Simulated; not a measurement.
# Run report: BN, single-point calculation

- system: BN (2 atoms in the cell)
- method: DFT, r2SCAN, plane waves, PAW, no spin polarisation

The structure was built on a prototype by a generator. Some settings of this run were made unusual or wrong on purpose. The geometry comes from this level: r2SCAN.

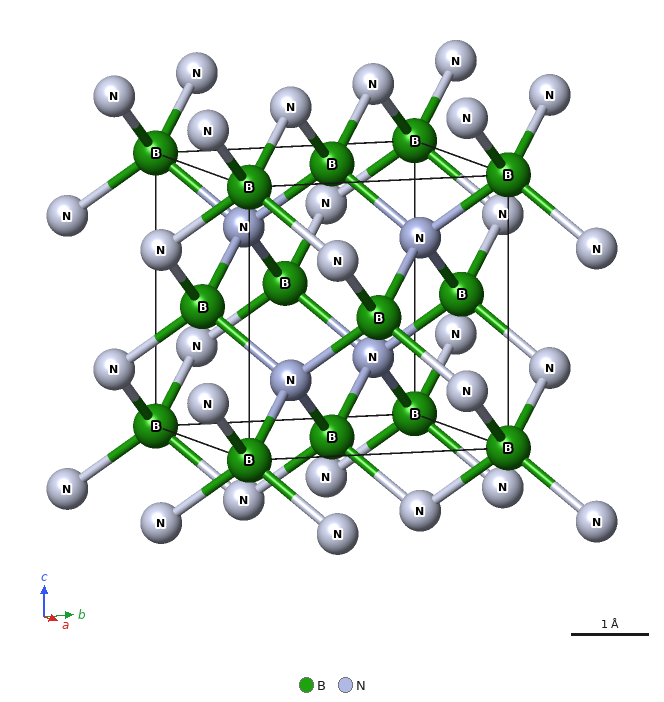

*The structure as given in the input (ball-and-stick view of the cell 4 times as large as that of the calculation, set on its symmetry axes, seen slightly off an axis; neighbours outside the cell are drawn fainter).*

Input:
```yaml
crystal:
  lattice:
    - [0.0, 1.8048254497, 1.8048254497]
    - [1.8048254497, 0.0, 1.8048254497]
    - [1.8048254497, 1.8048254497, 0.0]
  atoms:
    - { symbol: B, position: [0.0, 0.0, 0.0] }
    - { symbol: "N", position: [0.25, 0.25, 0.25] }
kpoints:
  mp_grid: { grid: [8, 8, 8] }
hamiltonian:
  xc: r2scan
scf:
  occupations: { method: cold, width: 4 }
  n_extra_bands: 4
output:
  forces: true
  stress: true
  eigenvalues: true
```

Machine: 4 threads of an x86-64 CPU, shared host.

Run as:
```bash
dft run input.yaml --threads 4 --pin off --max-ram 3686MiB --backend cpu --events-out ev --progress --plain --runs-dir out
```

Log:
```
scf.n_extra_bands = 4 over 4 filled bands (N_el = 8.0): the run solves 8 bands
Engine: dft, x86_64-unknown-linux-gnu
Pseudopotentials: kind: paw
Pseudopotential: B, paw, valence charge 3, recommended cutoff 500 eV (meta_gga), B.paw
Pseudopotential: N, paw, valence charge 5, recommended cutoff 500 eV (meta_gga), N.paw
Functional definition: r2SCAN
  parameter k0 = 0.174
  parameter k1 = 0.065
  parameter a1 = 4.9479
  exchange = r2scan_x(k0 = k0, k1 = k1, a1 = a1)
  correlation = r2scan_c
Crystal: 2 atoms, lattice volume = 11.758 Å³
Basis set: ecut = 500 eV, 307 PW (Γ), exchange–correlation on 80×80×80 points (64 copies of the dense FFT grid, shifted against one another)
Bands: 8, of which v1, the nominal top of the filled ones, is band 4 counted from 1 (3 counted from 0)
Symmetry: 24 space group operations
Space group: F-43m (ITA 216), of the structure as read, at distance tolerance 2.3e-5 Å
k-points: 29 of 512 (time reversal used)
Non-local potential: B, projectors of the file, l = 0: 2, l = 1: 2, l = 2: 1
Non-local potential: N, projectors of the file, l = 0: 2, l = 1: 2, l = 2: 1
PAW form: soft (Blöchl's): semilocal exchange-correlation on the pseudo side does not see the compensation charge
PAW frozen core: B, regenerated for the run's functional (the file was generated under x = pbe(κ = 0.804, μ = 0.2195149727645171), c = pbe(β = 0.06672455060314922))
PAW frozen core: N, regenerated for the run's functional (the file was generated under x = pbe(κ = 0.804, μ = 0.2195149727645171), c = pbe(β = 0.06672455060314922))
PAW one-centre angular grid: B, 302 points (default); XC on 160 Gauss nodes
PAW one-centre angular grid: N, 302 points (default); XC on 160 Gauss nodes
Initial density: superposition of atomic densities (neutral atoms: chi_scale 0, normalization atom), corrected by the library's trained network
Initial wavefunctions: pseudopotential atomic-orbital guess
Functional: x = r2scan, c = r2scan; τ floored in thin density (d = 2e-4 eV/Å³)
SCF iter   1: F=—  HF=-540.193789 eV  |F-HF|=—  |Δ(HF+E_count)|=         —  Δρ=3.10e-2  dr2=6.01e-2  dr2_τ=4.24e-1  ethr=1.77e-3  ⟨swp⟩=4.1  Hψ=1370  notcnv=0
preconditioner: auto → none  [insulator: Δε(μ)=4.946 eV  Ē_g=21.382 eV  σ=4.000 eV  W_gap=0.70  n_scr=0 (ndim 8)  ℏωp=31.1 eV  f_vac=0.000  D(μ)=-0.00/eV (n_scr^D=0)  ε∞_Penn≈3.1]
SCF iter   2: F=—  HF=-540.161279 eV  |F-HF|=—  |Δ(HF+E_count)|=   7.81e-2  S|Δr|=   9.32e-2  Δρ=1.34e-2  dr2=3.28e-3  dr2_τ=2.16e-3  ethr=7.51e-4  ⟨swp⟩=2.4  Hψ=584  notcnv=0
SCF iter   3: F=—  HF=-540.156278 eV  |F-HF|=—  |Δ(HF+E_count)|=   6.77e-3  S|Δr|=   6.34e-3  Δρ=6.77e-3  dr2=6.08e-4  dr2_τ=3.74e-5  ethr=4.10e-5  ⟨swp⟩=1.3  Hψ=251  notcnv=0
SCF iter   4: F=—  HF=-540.138630 eV  |F-HF|=—  |Δ(HF+E_count)|=   1.14e-2  S|Δr|=   1.57e-2  Δρ=9.26e-4  dr2=4.74e-5  dr2_τ=5.21e-6  ethr=7.60e-6  ⟨swp⟩=2.4  Hψ=361  notcnv=0
SCF iter   5: F=—  HF=-540.140253 eV  |F-HF|=—  |Δ(HF+E_count)|=   1.27e-3  S|Δr|=   1.29e-3  Δρ=1.75e-4  dr2=5.76e-7  dr2_τ=7.22e-8  ethr=5.93e-7  ⟨swp⟩=2.6  Hψ=377  notcnv=0
SCF iter   6: F=—  HF=-540.139949 eV  |F-HF|=—  |Δ(HF+E_count)|=   5.46e-4  S|Δr|=   2.47e-4  Δρ=2.32e-5  dr2=4.25e-8  dr2_τ=3.73e-9  ethr=1.25e-9  ⟨swp⟩=5.2  Hψ=1163  notcnv=0
SCF iter   7: F=-540.139880 eV  HF=-540.139880 eV  |F-HF|=3.57e-11  |Δ(HF+E_count)|=   1.68e-5  S|Δr|=   5.60e-5  Δρ=1.60e-6  dr2=1.15e-10  dr2_τ=1.12e-11  ethr=5.31e-10  ⟨swp⟩=2.2  Hψ=824  notcnv=0
Mixer restart at iter 7: flushing history
SCF iter   8: F=—  HF=-544.001075 eV  |F-HF|=—  |Δ(HF+E_count)|=         —  Δρ=2.65e-2  dr2=2.93e-2  dr2_τ=7.87e-3  ethr=1.44e-12  ⟨swp⟩=2.6  Hψ=409  notcnv=0
SCF iter   9: F=—  HF=-544.018996 eV  |F-HF|=—  |Δ(HF+E_count)|=   1.79e-2  S|Δr|=   1.09e-6  Δρ=2.05e-2  dr2=3.78e-2  dr2_τ=4.81e-3  ethr=1.44e-12  ⟨swp⟩=7.9  Hψ=959  notcnv=0
SCF iter  10: F=—  HF=-544.006398 eV  |F-HF|=—  |Δ(HF+E_count)|=   1.26e-2  S|Δr|=   1.62e-7  Δρ=1.57e-3  dr2=2.00e-4  dr2_τ=1.24e-5  ethr=1.44e-12  ⟨swp⟩=6.7  Hψ=859  notcnv=0
SCF iter  11: F=—  HF=-544.006379 eV  |F-HF|=—  |Δ(HF+E_count)|=   1.85e-5  S|Δr|=   1.55e-8  Δρ=2.39e-4  dr2=2.85e-6  dr2_τ=3.06e-7  ethr=1.44e-12  ⟨swp⟩=5.3  Hψ=697  notcnv=0
SCF iter  12: F=—  HF=-544.006382 eV  |F-HF|=—  |Δ(HF+E_count)|=   3.17e-6  S|Δr|=  5.04e-10  Δρ=3.46e-5  dr2=1.04e-7  dr2_τ=1.14e-8  ethr=1.44e-12  ⟨swp⟩=4.1  Hψ=578  notcnv=0
SCF iter  13: F=-544.006382 eV  HF=-544.006382 eV  |F-HF|=9.84e-10  |Δ(HF+E_count)|=   3.17e-8  S|Δr|=  5.20e-10  Δρ=3.91e-6  dr2=1.42e-9  dr2_τ=1.62e-10  ethr=1.44e-12  ⟨swp⟩=5.8  Hψ=1196  notcnv=0
SCF 1 converged in 13 iterations: F = -544.006382 eV  dr2 = 1.42e-9
  greatest PAW one-centre occupation: 0.797 electrons in one spin orbital (limit 2), on the N atom at site 1 (counted from 0), in its partial waves of l = 0
SCF converged after 13 iterations
Stability not checked: this state was not tested for a lower state beside it, because cold or Methfessel-Paxton smearing, or corrected tetrahedra, fill the levels in a way that the test cannot read (fill_not_monotonic; see scf.lower_state_search)
Free energy (F): -544.006382 eV
F+E_penalty+E_count: -544.006383 eV  (lagrangian_ev)
Harris-Foulkes:  -544.006382 eV  (|F-HF|=9.84e-10)
Internal energy: -544.006382 eV  (E = F + TS)
E sigma→0 (E₀):  -544.006382 eV
Entropy (-TS):   0.000000 eV (0.000 meV/atom)
Fermi energy:    14.061591 eV
Smearing:        width narrowed from 4.0000 eV (input) to 0.6990 eV after iteration 7, whose occupations did not sum to the number of electrons (Fermi level in a gap)
Step filling:    the computed levels leave a gap of 5.0028 eV = 7.2 smearing widths at the electron count; against every level under it full and every level over it empty, smearing changes F+E_penalty+E_count by +2.81e-8 meV and its σ→0 estimate by -4.48e-6 meV
--- Per-component energies (eV) ---
  E_band       = 22.330918
  E_kinetic    = 186.172250
  E_local      = -174.774460  (includes V_loc(G=0)·N_el)
  E_nonlocal   = 55.886200
  E_hartree    = 49.522777
  E_xc         = -92.367162
  E_vxc        = -127.841551  (∫ρ·V_xc dr)
  E_paw        = -209.482263  (= ΣΔE_a)
  E_vpaw       = -23.157163  (= ΣTr[D̂ρ^β])
  E_aug_tail   = 0.000018  (compensation charges beyond the density's cutoff)
  E_vtau       = 7.000530  (kinetic-family band-sum trace: ∫τ·v_τ [+ j·A + Jᵃ·Aᵃ] dr)
  E_ewald      = -358.915736
  E_core_change = -0.048007  (= ΣΔE_core)
  E_smearing   = 0.000000  (= −TS)
  E_closure    = -0.000000  (closes the sum)
  E_count      = -0.000000  (occupations off the electron count; not in F)
  Σ components = -544.006382   (vs F -544.006382, Δ=0.00e0)
--- Forces (eV/Å), atoms counted from 1 ---
  atom   1  B      0.00000000    -0.00000000     0.00000000
  atom   2  N     -0.00000000    -0.00000000     0.00000000
  max |Σ_I F_I| component: 4.81e-16 eV/Å
--- Stress (GPa, compression-positive) ---
        0.026010      -0.000000       0.000000
        0.000000       0.026010       0.000000
       -0.000000       0.000000       0.026010
  P = ⅓ Tr σ = 0.0260 GPa (0.260 kbar)
--- Band table (eV; the first three rows and the last of 29) ---
  k-point 0: bands = ["-10.2590", "11.0807", "11.0807", "11.0807", "20.6678", "20.6678", "20.6678", "22.1761"]
  k-point 1: bands = ["-9.8658", "9.1178", "10.6877", "10.6877", "21.0379", "21.2678", "21.2678", "23.4445"]
  k-point 2: bands = ["-8.7272", "5.3478", "9.9099", "9.9099", "21.4630", "22.2612", "22.2612", "25.6739"]
  k-point 28: bands = ["-4.2272", "3.0929", "3.8457", "4.3779", "21.4481", "25.3941", "26.5898", "26.7160"]
```

Outcome:

| quantity | value |
| --- | --- |
| outcome | converged |
| space group (tolerance 0.01 Å) | F-43m (216) |
| electrons treated | 8 |
| free energy | −544.0064 eV |
| Fermi energy | 14.062 eV |
| gap on the k-point mesh | 5.00 eV |
| pressure | 0.03 GPa |
| largest force (length of the vector) | under 0.001 eV/Å |
| wall time | 1.7 s (CPU time 3.9 s) |
| peak memory | 0.32 GiB |

What went wrong:

Some settings of this run were drawn to be unusual or wrong. It converged; results that depend on the unusual settings are not reference values.
